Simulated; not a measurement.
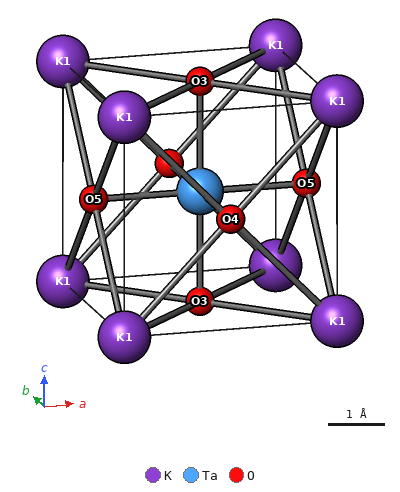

Fig. 1: The input geometry (ball-and-stick view of the cell of the calculation, seen slightly off an axis; atoms are numbered from 1 in the order of the input). An atom can appear more than once, as a periodic image.

KTaO3: band-structure calculation (part 1 of 2)

System: KTaO3 (P4/mmm, 5 atoms in the cell).
Method: DFT, HSE06, plane waves, PAW, no spin polarisation (unnamed code).

The structure was built on a prototype by a generator; it need not be a known phase. The geometry comes from this level: r2SCAN (a point of a series of strains). It belongs to a series of runs on one base structure; here: uniaxial_z strain +3.0%. Figures and captions count atoms from 1; the log counts them from 0 in places.

## Input file
```yaml
crystal:
  lattice:
    - [3.990131103, 0.0, 0.0]
    - [0.0, 3.990131103, 0.0]
    - [0.0, 0.0, 4.1098350361]
  atoms:
    - { symbol: K, position: [0.0, 0.0, 0.0] }
    - { symbol: Ta, position: [0.5, 0.5, 0.5] }
    - { symbol: O, position: [0.5, 0.5, 0.0] }
    - { symbol: O, position: [0.5, 0.0, 0.5] }
    - { symbol: O, position: [0.0, 0.5, 0.5] }
kpoints:
  mp_grid: { grid: [4, 4, 4] }
  band_path:
    path: [[0.0, 0.0, 0.0], [0.0, 0.5, 0.0], [0.5, 0.5, 0.0], [0.5, 0.5, 0.5]]
    npoints: 1
hamiltonian:
  xc: hse06
scf:
  occupations: { method: fixed }
  n_extra_bands: 5
output:
  forces: true
  stress: true
  eigenvalues: true
  write_density: true
  write_potential: true
  elf: true
  volumetric_format: npy
```

## Output
```
Warning: output.stress: scf.convergence.dr2_threshold = 1e-7 eV (the SCF's general default) is looser than the 5e-10 eV advised for a printed stress (1e-10 eV for each atom of the cell: 5). What an SCF threshold leaves in a stress goes as its square root, and in the free energy as the threshold itself, and one threshold admits the most on a small cell: of the crystals measured, under no hybrid functional and no lock of the moments, on runs that ended without the residual-converged pass, on stresses that held no estimate of that error, the worst erred by over 100 MPa in a component at 1e-7 eV an atom and by under 5 at 1e-10. Set scf.convergence.dr2_threshold to 5e-10 eV or tighter. The threshold is an SCF's pass mark: one that does not reach it within its budget of iterations ends unconverged, or closes short of it on a stop that the run arms, and scf.convergence.dr2_threshold's page says what that costs each kind of run
Warning: output.stress: scf.exx.energy_threshold = 1e-6 eV is looser than the 5e-8 eV advised for a stress under a hybrid functional (1e-8 eV for each atom of the cell: 5). Every SCF of the exchange loop can meet its threshold on dr2 while the loop round them stops early: no threshold on dr2 bounds what that leaves in the stress. Set scf.exx.energy_threshold to 5e-8 eV or tighter. The threshold is the loop's pass mark: a loop that does not reach it within its budget of cycles ends unconverged, and scf.exx.energy_threshold's page has the law
scf.n_extra_bands = 5 over 20 filled bands (N_el = 40.0): the run solves 25 bands
Engine: dft, x86_64-unknown-linux-gnu
Pseudopotentials: kind: paw
Pseudopotential: K, paw, valence charge 9, recommended cutoff 420 eV (normal), K.paw
Pseudopotential: Ta, paw, valence charge 13, recommended cutoff 420 eV (normal), Ta.paw
Pseudopotential: O, paw, valence charge 6, recommended cutoff 420 eV (normal), O.paw
Functional definition: HSE06
  parameter a = 0.25
  parameter omega = 0.11/bohr
  exchange = pbe_x - a*pbe_x_sr(omega) + a*exact_x_sr(omega)
  correlation = pbe_c
davidson cushion auto → on  (no smearing: the cushion is to keep the highest requested band from converging to the state above it; pin scf.eigensolver.cushion to override)
Crystal: 5 atoms, lattice volume = 65.433 Å³
Basis set: ecut = 420 eV, 1293 PW (Γ), exchange–correlation on 54×54×60 points (8 copies of the dense FFT grid, shifted against one another)
Bands: 25, of which v1, the nominal top of the filled ones, is band 20 counted from 1 (19 counted from 0)
Symmetry: 16 space group operations
Space group: P4/mmm (ITA 123), of the structure as read, at distance tolerance 4.0e-5 Å
k-points: 18 of 64
Non-local potential: K, projectors of the file, l = 0: 3, l = 1: 2, l = 2: 2
Non-local potential: Ta, projectors of the file, l = 0: 3, l = 1: 2, l = 2: 2, l = 3: 1
Non-local potential: O, projectors of the file, l = 0: 2, l = 1: 2, l = 2: 1
PAW form: soft (Blöchl's): semilocal exchange-correlation on the pseudo side does not see the compensation charge
PAW frozen core: K, regenerated for the run's functional, and the local potential with it (the file was generated under x = pbe(κ = 0.804, μ = 0.2195149727645171), c = pbe(β = 0.06672455060314922))
PAW frozen core: Ta, regenerated for the run's functional, and the local potential with it (the file was generated under x = pbe(κ = 0.804, μ = 0.2195149727645171), c = pbe(β = 0.06672455060314922))
PAW frozen core: O, regenerated for the run's functional, and the local potential with it (the file was generated under x = pbe(κ = 0.804, μ = 0.2195149727645171), c = pbe(β = 0.06672455060314922))
PAW one-centre angular grid: K, 110 points (default); XC on 64 Gauss nodes
PAW one-centre angular grid: Ta, 590 points (default); XC on 64 Gauss nodes
PAW one-centre angular grid: O, 110 points (default); XC on 96 Gauss nodes
Initial density: superposition of atomic densities (neutral atoms: chi_scale 0, normalization atom), corrected by the library's trained network
Initial wavefunctions: pseudopotential atomic-orbital guess
Functional: x = pbe(κ = 0.804, μ = 0.2195149727645171), c = pbe(β = 0.06672455060314922), warm-up for x = pbe(κ = 0.804, μ = 0.2195149727645171) + 0.25 (exact − pbe) at short range (hse, ω = 0.20786987370883472 Å⁻¹), c = pbe(β = 0.06672455060314922); HSE06 as pw.x's `hse` composes it (authors' and Libxc's form: `xc: wpbeh`)
SCF iter   1: F=—  HF=-13178.174386 eV  |F-HF|=—  |Δ(HF+E_count)|=         —  Δρ=3.98e-3  dr2=1.50e-2  ethr=1.77e-3  ⟨swp⟩=9.0  Hψ=2070  notcnv=0
preconditioner: auto → none  [insulator: Δε(μ)=2.234 eV  Ē_g=13.077 eV  n_scr=18 (ndim 8)  ℏωp=25.1 eV  f_vac=0.016]
SCF iter   2: F=—  HF=-13178.173095 eV  |F-HF|=—  |Δ(HF+E_count)|=   1.29e-3  Δρ=4.01e-3  dr2=9.78e-3  ethr=3.75e-5  ⟨swp⟩=5.1  Hψ=1436  notcnv=0  defer=7
iter 3 solved again at ethr=2.69e-7 eV; its pass at ethr=2.44e-5 eV (dr2=1.08e-4 eV) is discarded
SCF iter   3: F=-13178.170938 eV  HF=-13178.170926 eV  |F-HF|=1.25e-5  |Δ(HF+E_count)|=   2.17e-3  Δρ=5.47e-4  dr2=1.21e-4  ethr=2.69e-7  ⟨swp⟩=4.8  Hψ=2440  notcnv=0  defer=5
SCF 1 stopped early in 3 iterations: F = -13178.170938 eV  dr2 = 1.21e-4
  greatest PAW one-centre occupation: 0.998 electrons in one spin orbital (limit 2), on the Ta atom at site 1 (counted from 0), in its partial waves of l = 0
Initial density: handed on by an earlier stage of this run
Initial wavefunctions: those handed on with the density
Functional: x = pbe(κ = 0.804, μ = 0.2195149727645171) + 0.25 (exact − pbe) at short range (hse, ω = 0.20786987370883472 Å⁻¹), c = pbe(β = 0.06672455060314922); HSE06 as pw.x's `hse` composes it (authors' and Libxc's form: `xc: wpbeh`)
Exchange kernel: α = 0.2500, screened, ω = 0.2079 Å⁻¹, Wigner–Seitz truncation, v(0) = 1035.4197 eV·Å³, q-mesh 4×4×4, nearest image of the exchange supercell L = 15.96 Å, pair-density grid 20×20×20, without the augmentation charges, whose exchange is taken in its separable form by FFT convolution over the k-point mesh (sized by the pseudopotential files, 27×27×30 at the most), smooth part of the exact exchange by density-matrix convolution in up to 2.27 GiB of GPU memory as planned if the GPU has room (build and FFT work areas not counted)
Frozen-core exchange: fock
SCF iter   1: F=—  HF=-13179.062859 eV  |F-HF|=—  |Δ(HF+E_count)|=         —  Δρ=1.34e-2  dr2=1.98e-1  ethr=3.01e-6  ⟨swp⟩=7.1  Hψ=2284  notcnv=0
preconditioner: auto → none  [insulator: Δε(μ)=3.832 eV  Ē_g=15.367 eV  n_scr=18 (ndim 8)  ℏωp=25.1 eV  f_vac=0.016]
SCF iter   2: F=—  HF=-13179.015046 eV  |F-HF|=—  |Δ(HF+E_count)|=   4.78e-2  Δρ=1.12e-2  dr2=6.98e-2  ethr=3.01e-6  ⟨swp⟩=6.1  Hψ=2012  notcnv=0
SCF iter   3: F=—  HF=-13179.000477 eV  |F-HF|=—  |Δ(HF+E_count)|=   1.46e-2  Δρ=2.53e-3  dr2=4.95e-3  ethr=3.01e-6  ⟨swp⟩=4.7  Hψ=1683  notcnv=0
SCF iter   4: F=—  HF=-13179.016322 eV  |F-HF|=—  |Δ(HF+E_count)|=   1.58e-2  Δρ=1.88e-3  dr2=2.74e-3  ethr=3.01e-6  ⟨swp⟩=4.2  Hψ=1452  notcnv=0  defer=2
SCF iter   5: F=—  HF=-13179.015558 eV  |F-HF|=—  |Δ(HF+E_count)|=   7.64e-4  Δρ=5.01e-4  dr2=9.92e-5  ethr=3.01e-6  ⟨swp⟩=3.3  Hψ=1165  notcnv=0
SCF iter   6: F=—  HF=-13179.015714 eV  |F-HF|=—  |Δ(HF+E_count)|=   1.56e-4  Δρ=3.99e-4  dr2=8.41e-5  ethr=2.09e-7  ⟨swp⟩=4.6  Hψ=1380  notcnv=0
SCF iter   7: F=-13179.015683 eV  HF=-13179.015697 eV  |F-HF|=1.34e-5  |Δ(HF+E_count)|=   1.78e-5  Δρ=1.53e-4  dr2=1.54e-5  ethr=2.07e-7  ⟨swp⟩=3.6  Hψ=1238  notcnv=0
SCF 2 stopped early in 7 iterations: F = -13179.015683 eV  dr2 = 1.54e-5
  greatest PAW one-centre occupation: 0.997 electrons in one spin orbital (limit 2), on the Ta atom at site 1 (counted from 0), in its partial waves of l = 0
hybrid outer 1: dexx = +1.807e-2 eV, tail = 5.29e-5 eV
Exchange kernel: α = 0.2500, screened, ω = 0.2079 Å⁻¹, Wigner–Seitz truncation, v(0) = 1035.4197 eV·Å³, q-mesh 4×4×4, nearest image of the exchange supercell L = 15.96 Å, pair-density grid 20×20×20, without the augmentation charges, whose exchange is taken in its separable form by FFT convolution over the k-point mesh (sized by the pseudopotential files, 27×27×30 at the most), smooth part of the exact exchange by density-matrix convolution in up to 2.27 GiB of GPU memory as planned if the GPU has room (build and FFT work areas not counted)
Frozen-core exchange: fock
SCF iter   1: F=—  HF=-13179.015481 eV  |F-HF|=—  |Δ(HF+E_count)|=         —  Δρ=8.83e-5  dr2=3.36e-6  ethr=6.61e-7  ⟨swp⟩=3.6  Hψ=1030  notcnv=0
preconditioner: auto → none  [insulator: Δε(μ)=3.443 eV  Ē_g=15.115 eV  n_scr=18 (ndim 8)  ℏωp=25.1 eV  f_vac=0.018]
SCF iter   2: F=—  HF=-13179.015481 eV  |F-HF|=—  |Δ(HF+E_count)|=   2.91e-7  Δρ=3.38e-5  dr2=3.55e-7  ethr=7.94e-9  ⟨swp⟩=4.2  Hψ=1319  notcnv=0  defer=1
SCF iter   3: F=—  HF=-13179.015482 eV  |F-HF|=—  |Δ(HF+E_count)|=   1.34e-6  Δρ=3.19e-5  dr2=5.63e-7  ethr=4.61e-10  ⟨swp⟩=5.6  Hψ=1496  notcnv=0  defer=8
SCF iter   4: F=-13179.015482 eV  HF=-13179.015482 eV  |F-HF|=8.53e-10  |Δ(HF+E_count)|=   1.52e-7  Δρ=2.34e-6  dr2=2.55e-9  ethr=4.61e-10  ⟨swp⟩=4.1  Hψ=1217  notcnv=0
SCF 3 converged in 4 iterations: F = -13179.015482 eV  dr2 = 2.55e-9
  Residual-converged pass: ⟨swp⟩=3.4  Hψ=1137  notcnv=0  max |occ|·‖R‖ = 2.3e-6 eV (tolerance 2.4e-6 eV)  dr2=2.61e-9  dr2_onsite=4.38e-10  max |Δocc| = 0.0e0
```

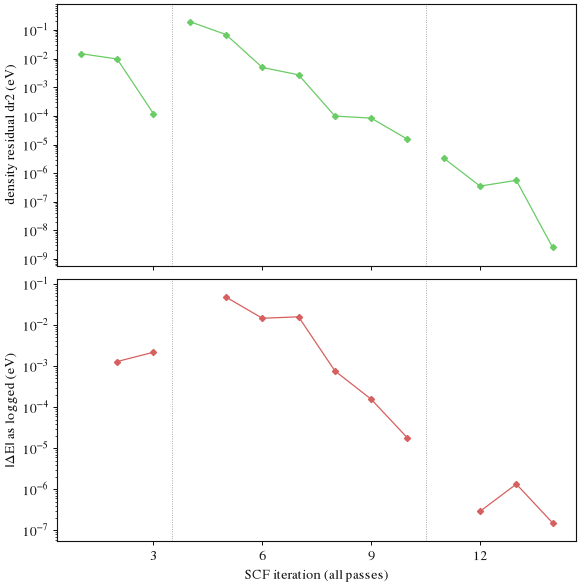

Fig. 2: Convergence of the self-consistent field: density residual dr2 and size of the energy change against the SCF iteration. The run starts with a semilocal functional; after that each stretch between dotted lines is one SCF of the hybrid functional between two exact rebuilds of the exchange operator by the outer loop. Early passes are stopped at a loose threshold. The passes take 3, 7 and 4 iterations.

```
hybrid outer 2: dexx = +1.433e-6 eV, tail = 1.68e-8 eV, Δε = 5.50e-3 eV (about 1.13e-4 eV left of the loop's levels)
the search or the solves at the SCF's close seem to have found levels that the self-consistency loop had missed (the run counts 1). By its estimate they hold under 1e-12 electrons; where the run keeps them, the occupations were computed again with them
NSCF: frozen V_eff on 4 k-points
hybrid SCF converged: 2 outer / 11 inner (+3 warm-up), last move |dexx| = 1.43e-6 eV, tail = 1.68e-8 eV
Stability not checked: this state was not tested for a lower state beside it, because the functional holds exact exchange (a hybrid, or Hartree-Fock), whose exchange loop this test does not read (fock_operator; see scf.lower_state_search)
Free energy (F): -13179.015482 eV
Frozen-core exchange: fock
Harris-Foulkes:  -13179.015482 eV  (|F-HF|=8.53e-10)
Internal energy: -13179.015482 eV  (E = F + TS)
E sigma→0 (E₀):  -13179.015482 eV
Fermi energy:    7.316569 eV
--- Per-component energies (eV) ---
  E_band       = -349.331633
  E_kinetic    = 1143.247728
  E_local      = -2253.348045  (includes V_loc(G=0)·N_el)
  E_nonlocal   = 168.091701
  E_hartree    = 786.081457
  E_xc         = -459.594822
  E_vxc        = -517.206272  (∫ρ·V_xc dr)
  E_exx        = -118.280256  (= α·E_x^exact, valence–valence)
  E_paw        = -9649.882140  (= ΣΔE_a)
  E_vpaw       = -225.726524  (= ΣTr[D̂ρ^β])
  E_aug_tail   = 0.007404  (compensation charges beyond the density's cutoff)
  E_ewald      = -2791.764411
  E_core_change = -3.574093  (= ΣΔE_core)
  E_smearing   = -0.000000  (= −TS)
  E_closure    = -0.000005  (closes the sum)
  Σ components = -13179.015482   (vs F -13179.015482, Δ=0.00e0)
--- Forces (eV/Å), atoms counted from 1 ---
  atom   1  K      0.00000000    -0.00000000     0.00000000
  atom   2  Ta     0.00000000     0.00000000     0.00000000
  atom   3  O      0.00000000     0.00000000     0.00000000
  atom   4  O      0.00000000     0.00000000     0.00000000
  atom   5  O      0.00000000     0.00000000     0.00000000
  max |Σ_I F_I| component: 3.47e-29 eV/Å
--- Stress (GPa, compression-positive) ---
       -2.937062       0.000000       0.000000
        0.000000      -2.937062       0.000000
        0.000000       0.000000     -12.376666
  P = ⅓ Tr σ = -6.0836 GPa (-60.836 kbar)
--- Band table (eV; the first three rows and the last of 18) ---
```

The HSE06 single point behind this (5 atoms in its input) took 18 s on one NVIDIA H100 GPU, with 2 threads of AMD EPYC 7R13 (Zen 3). The host was shared, and the unnamed code was a development build.
